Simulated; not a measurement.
The input:

```
crystal:
  lattice:
    - [0.0, 5.819672, 0.0]
    - [3.742689, 0.0, 0.0]
    - [1.871344, 2.909836, -5.709897]
  atoms:
    - { symbol: Ba, position: [0.0, 0.0, 0.0] }
    - { symbol: Ni, position: [0.5, 0.5, 0.0] }
    - { symbol: "Y", position: [0.7026, 0.2026, 0.5948] }
    - { symbol: "Y", position: [0.2974, 0.7974, 0.4052] }
    - { symbol: O, position: [0.115, 0.356, 0.288] }
    - { symbol: O, position: [0.597, 0.356, 0.288] }
    - { symbol: O, position: [0.885, 0.644, 0.712] }
    - { symbol: O, position: [0.403, 0.644, 0.712] }
    - { symbol: O, position: [0.5, 0.0, 0.0] }
  symmetry: { tolerance: 0.0003 }
kpoints:
  mp_grid: { grid: [7, 7, 7], shift: [0, 0, 0] }
  band_path:
    path:
      - [0.0, 0.0, 0.0]
      - [0.0, 0.0, -0.5]
      - [0.0, 0.44629423, -0.27685288]
      - [0.0, 0.55370577, 0.27685288]
      - [0.0, 0.0, 0.0]
      - [0.62985255, 0.0, 0.31492627]
      - [0.37014745, 0.0, -0.31492627]
      - [0.0, 0.0, -0.5]
      - [0.0, 0.0, 0.0]
      - [0.0, 0.5, 0.0]
      - [0.5, 0.5, 0.25]
    npoints: 6
magnetization:
  spin_polarized: false
scf:
  occupations: { method: cold, width: 0.215 }
  lower_state_search: "off"
  max_iter: 200
hamiltonian:
  pseudopotentials: { kind: paw }
  xc: pbe
basis:
  ecutwfc: 420
  fft_grid_basis: typed
output:
  forces: true
  stress: true
  eigenvalues: true
  bader: true
  populations: true
  elf: true
  write_potential: true
  volumetric_format: npy
  dos:
    e_range: [-12, 8]
    de: 0.05
    projected: { site_lists: { Ba: [Ba], Ni: [Ni], O: [O], "Y": ["Y"] } }
checkpoint:
  read: saved_state
```

What Bader charges does it give?

The Bader charges are Y +2.10 e, Ba +1.50 e, Ni +1.03 e and O from −1.37 to −1.25 e. Summed over the cell, Y gives up most (4.2 e) and O takes most (6.7 e). Ba has the largest basins, 23.0 Å³ on average, and Ni the smallest, 8.8 Å³.

The structure was built from a prototype or by substitution, so it need not be a known phase. The atoms aren't at rest in this cell (largest force 0.7 eV/Å), so the relaxed material can differ.

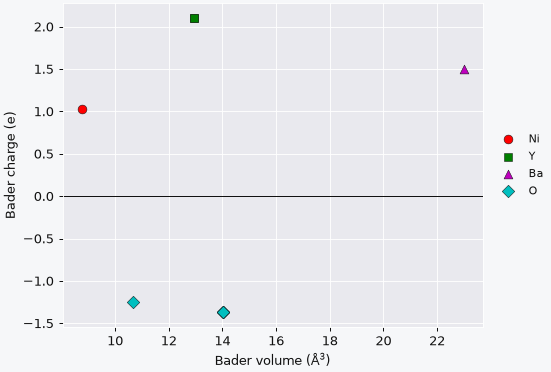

Bader charges of the atoms (positive: electrons lost), against the volumes of their basins.

Time and hardware: the run behind this (9 atoms in its input) took 88 s on one thread (processor not recorded). The program was a development build.
